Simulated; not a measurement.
System: ZrTiO₄, space group Cc (No. 9) (cell built by us, not taken from a database).

Input of the run:
```
crystal:
  lattice:
    - [5.4703837458, -1.9734626371, -6.261e-07]
    - [5.4703837458, 1.9734626371, -6.261e-07]
    - [-2.9091820118, 0.0, 7.3540840021]
  atoms:
    - { symbol: Zr, position: [0.2529440775, 0.2474390754, 0.3800065638] }
    - { symbol: Zr, position: [0.2474390754, 0.2529440775, 0.8800065638] }
    - { symbol: Ti, position: [0.028314403, 0.9719116016, 0.9847063761] }
    - { symbol: Ti, position: [0.9719116016, 0.028314403, 0.4847063761] }
    - { symbol: O, position: [0.1987125973, 0.1899579952, 0.1014096644] }
    - { symbol: O, position: [0.1899579952, 0.1987125973, 0.6014096644] }
    - { symbol: O, position: [0.4711212751, 0.4565457094, 0.4808593123] }
    - { symbol: O, position: [0.4565457094, 0.4711212751, 0.9808593123] }
    - { symbol: O, position: [0.0337484106, 0.0378547956, 0.2731350877] }
    - { symbol: O, position: [0.0378547956, 0.0337484106, 0.7731350877] }
    - { symbol: O, position: [0.8083452949, 0.8025747645, 0.4048149956] }
    - { symbol: O, position: [0.8025747645, 0.8083452949, 0.9048149956] }
basis:
  ecutwfc: 420
kpoints:
  mp_grid: { grid: [6, 6, 4] }
hamiltonian:
  xc: pbe
scf:
  occupations: { method: fixed }
output:
  forces: true
  stress: true
  eigenvalues: true
  polarization: {}
elastic:
  mode: relaxed_ion
  stencil: two_point
```

Command:
```bash
dft run input.yaml --threads 4 --pin off --max-ram 8192MiB --backend cpu --events-out ev --progress --plain --runs-dir out
```

Computed with an electronic-structure code: proper piezoelectric stress tensor of an insulator from Berry phases at small strains, Voigt columns xx yy zz yz xz xy, Cartesian axes of the cell vectors; plane waves with PAW datasets, Γ-centred k mesh. Level: PBE, no spin polarisation.

- wave cutoff: 420 eV
- k mesh: 6×6×4
- occupations: fixed
- pressure: 0 GPa
- ions: relaxed
- strain amplitude: 0.002

Describe the result: the piezoelectric tensor e in Voigt notation.

The largest component is e33 = −2.46 C/m². Ten components exceed 1 % of the largest: e11 = 0.57, e12 = −1.17, e13 = 1.77, e15 = −0.87, e24 = −0.14, e26 = 0.08, e31 = −0.58, e32 = 0.41, e33 = −2.46, e35 = 0.70 C/m².

```tsv
	xx	yy	zz	yz	xz	xy
x	0.57	-1.17	1.77	0.00	-0.87	0.00
y	0.00	0.00	0.00	-0.14	0.00	0.08
z	-0.58	0.41	-2.46	0.00	0.70	0.00
```

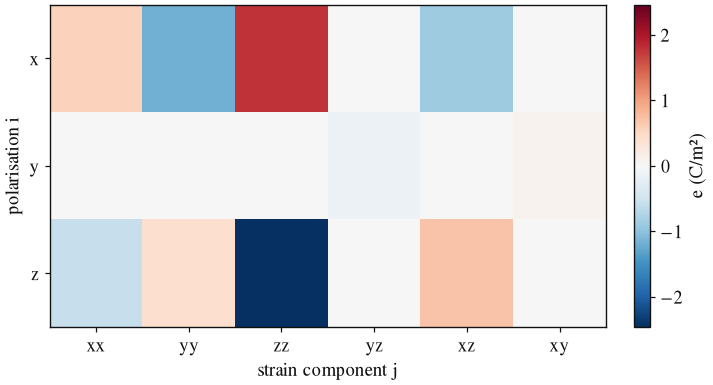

Run time: the PBE elastic-constant run behind this (12 atoms in its input) took 25 min of wall time on 4 threads of Intel Xeon 6975P-C (Granite Rapids), with a peak memory of 1.2 GiB. The host was shared with other jobs. The program was a development build.
